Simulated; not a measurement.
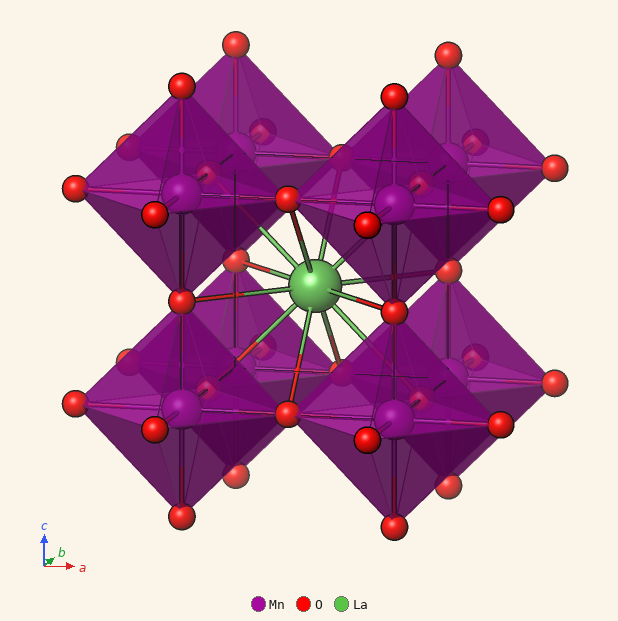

Polyhedral representation of a periodic structure, projected slightly off an axis. Lines trace the edges of the conventional unit cell. A few atoms beyond the faces are included. Cell: a = 3.97 Å, b = 3.97 Å, c = 3.97 Å, α = 90.00°, β = 90.00°, γ = 90.00°.

Note that this is a generated cell, made by putting these elements into a known structure type (the compound may or may not exist in this form), and that it hasn't been relaxed. The program was used for an electronic-structure calculation on it.

In words:

Its composition is LaMnO3. It belongs to space group Pm-3m (No. 221) and has a primitive cubic lattice. Prototype: cubic perovskite. The cell has 5 atoms, namely 1 La, 1 Mn, 3 O. The polyhedra are MnO6 octahedra; they share corners. The coordination shell of Mn holds six O in an octahedral arrangement at about 2.0 Å. O is coordinated by four La and two Mn in a distorted octahedral arrangement (about 2.8 Å to La, 2.0 Å to Mn). Each La has twelve O in a cuboctahedral arrangement at about 2.8 Å.

Run with DFT, PAW plane waves, PBE+U and these settings: a cutoff energy of 420 eV, k-points about 0.26 Å⁻¹ apart, Fermi-Dirac smearing of 0.1 eV, U_eff = 3.90 eV on Mn d, collinear spins.

Which atoms carry magnetic moments in this run, and how do they order?

The state reached is ferromagnetic. Sizes: Mn 3.5 μB; net moment 8.0 μB in the run's cell of 10 atoms.

Does it come out as a metal, or with a gap?

A metal: bands cross the Fermi level.

Predict the Bader charges.

La +2.10 e; Mn +1.73 e; O -1.28 e.

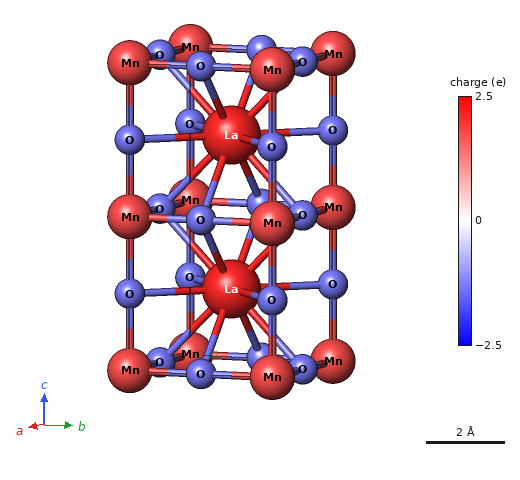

The atoms coloured by those charges. The run's cell of 10 atoms is drawn, so axes and origin can differ from the first picture.

Is the structure relaxed at this level of theory?

No. All forces vanish to within 0.01 eV/Å. The pressure is -3.6 GPa, so the cell would contract.

The run behind this (10 atoms in its input) took 70 s of wall time on 2 threads (processor not recorded). The program was a development build.
